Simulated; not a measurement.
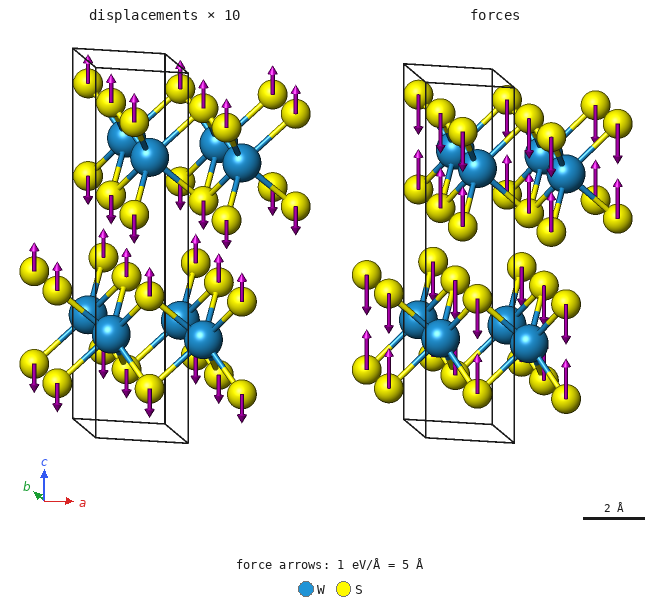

Left: a crystal of WS2 (built on the 2H (MoS2) bulk type), with purple arrows for the displacements applied to it (without the part that the change of the cell carries along). Right: the displaced structure with the computed forces. Besides, all lengths are scaled by −4.0 % (volume −11.5 %). Style: ball-and-stick. Shown: the cell of the calculation, repeated 2 × 2 × 1 with one cell outlined, slightly off an axis.

These are results of an electronic-structure code, DFT, HSE06, plane waves, PAW, not measurements. (plane-wave cutoff 420 eV; k-point mesh 6 × 6 × 2; occupations fixed; no spin polarisation)

Describe the distortion and the response.

Answer. The S atoms are displaced by 0.10 Å relative to the cell. No relaxation follows. Some distances before and after: S–W 2.407 → 2.376 Å. The space group stays P6_3/mmc (No. 194). Energy change: +75.5 meV per atom. The pressure goes from −1.2 to 11.1 GPa. The principal stresses (compression positive) are 4.1 GPa along c and 14.6 GPa across it. The largest forces, 0.27 eV/Å, act on 4 S atoms of the calculation's cell. The forces point straight back along the displacements (cosine −1.00). The band gap goes from 1.57 to 1.30 eV.

Limits of the set-up: without a dispersion correction the spacing of layers or molecules that only dispersion holds together is unreliable.

Cost: two timed runs behind this (HSE06 single point; inputs of 6 atoms) took 34 s of wall time each, on one NVIDIA H100 GPU, with 2 threads of AMD EPYC 7R13 (Zen 3). The hosts were shared with other jobs. The program was a development build.
